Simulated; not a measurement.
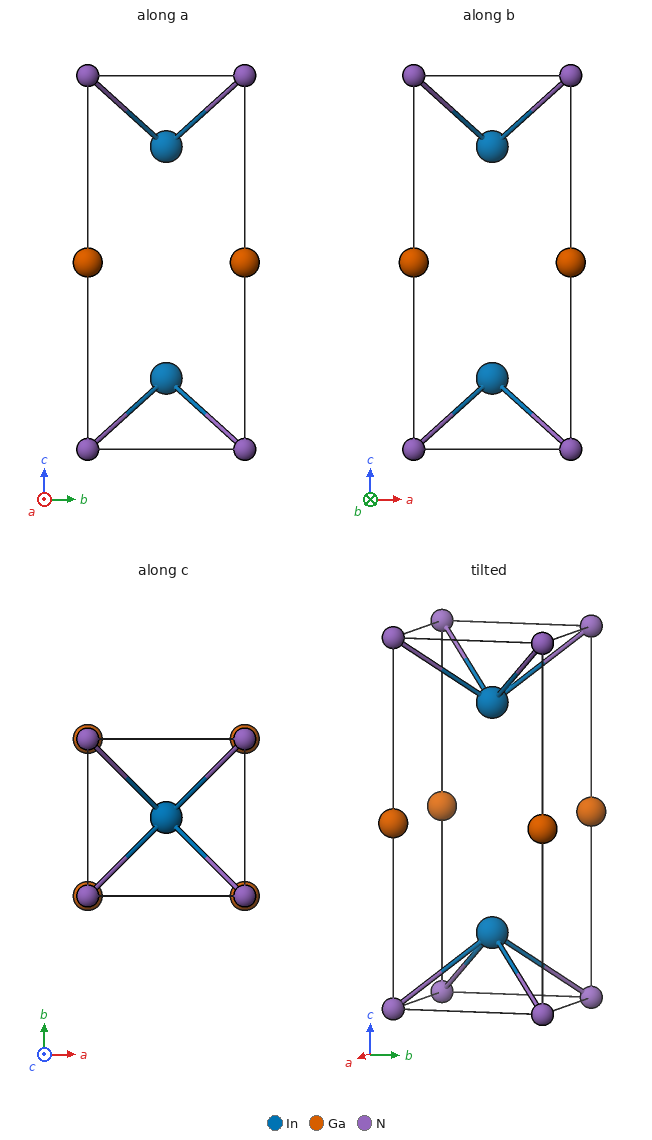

Structure drawing (ball-and-stick), viewed along the a axis, along the b axis, along the c axis and slightly off an axis. Lines trace the edges of the conventional unit cell.

Lattice parameters: a = 3.1318 Å, b = 3.1318 Å, c = 7.4539 Å, α = 90.000°, β = 90.000°, γ = 90.000°.

Question: Express the structure as a CIF in P1 with every atom of the cell, with free fractional coordinates to two decimals.

Answer:
```cif
data_structure
_symmetry_space_group_name_H-M 'P 1'
_symmetry_Int_Tables_number 1
_cell_length_a 3.1318
_cell_length_b 3.1318
_cell_length_c 7.4539
_cell_angle_alpha 90.000
_cell_angle_beta 90.000
_cell_angle_gamma 90.000
_cell_volume 73.11
loop_
_atom_site_label
_atom_site_type_symbol
_atom_site_fract_x
_atom_site_fract_y
_atom_site_fract_z
_atom_site_occupancy
In1 In 0.50 0.50 0.19 1
In2 In 0.50 0.50 0.81 1
Ga1 Ga 0.00 0.00 0.50 1
N1 N 0.00 0.00 0.00 1
```

The structure comes from a structure type filled with these elements by a generator (whether the compound takes this form wasn't checked). The picture shows the end point of a geometry optimisation with the program, DFT PBE, scalar-relativistic, plane waves, PAW.

The PBE cell relaxation behind this (4 atoms in its input) took 67 s of wall time on one thread of Arm Neoverse V2, with a peak memory of 0.52 GiB. Command: `dft run input.yaml --threads 1 --pin off --max-ram 2560MiB --backend cpu --events-out ev --progress --plain --runs-dir out`. The host was shared, so the time is rough. The program was a development build.
